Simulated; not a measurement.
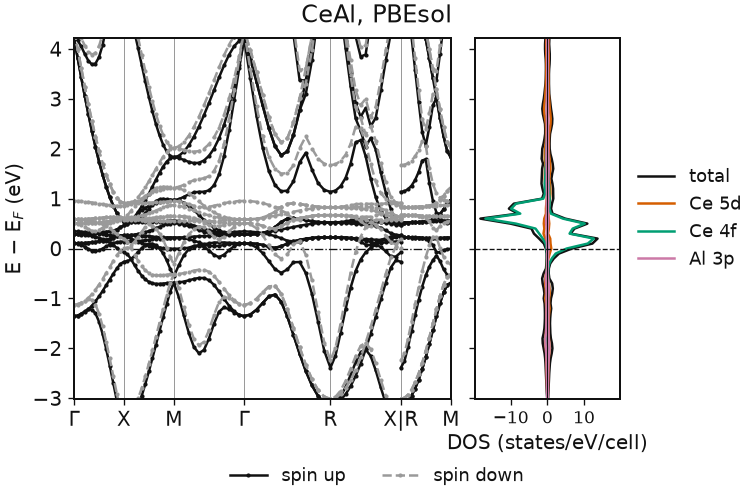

Band structure and density of states. Energies are counted from the Fermi level. The partial curves are projected on Löwdin-orthogonalised atomic shells. Spin-down states are drawn negative.

Calculation on CeAl, space group Pm-3m (No. 221), 2 atoms in the cell, CsCl type.

Method: DFT PBEsol, scalar-relativistic, plane waves, PAW, spin-polarised, 8×8×8 k mesh, Gaussian smearing of 0.05 eV.

Q: Metal, semiconductor or insulator?

A: A metal: bands cross the Fermi level along this path.

Q: What is the density of states at the Fermi level?

A: The density of states at the Fermi level isn't well fixed here: it changes fast, and within 0.3 eV it runs from 1 to 16 per eV and cell.

The run may have settled in a state above the lowest, so this need not be the ground state. The structure was built from a prototype or by substitution, so it need not be a known phase.

Cost: the run behind this (2 atoms in its input, 2 SCF iterations) took 7.9 s of wall time on 4 threads (processor not recorded). The program was a development build.
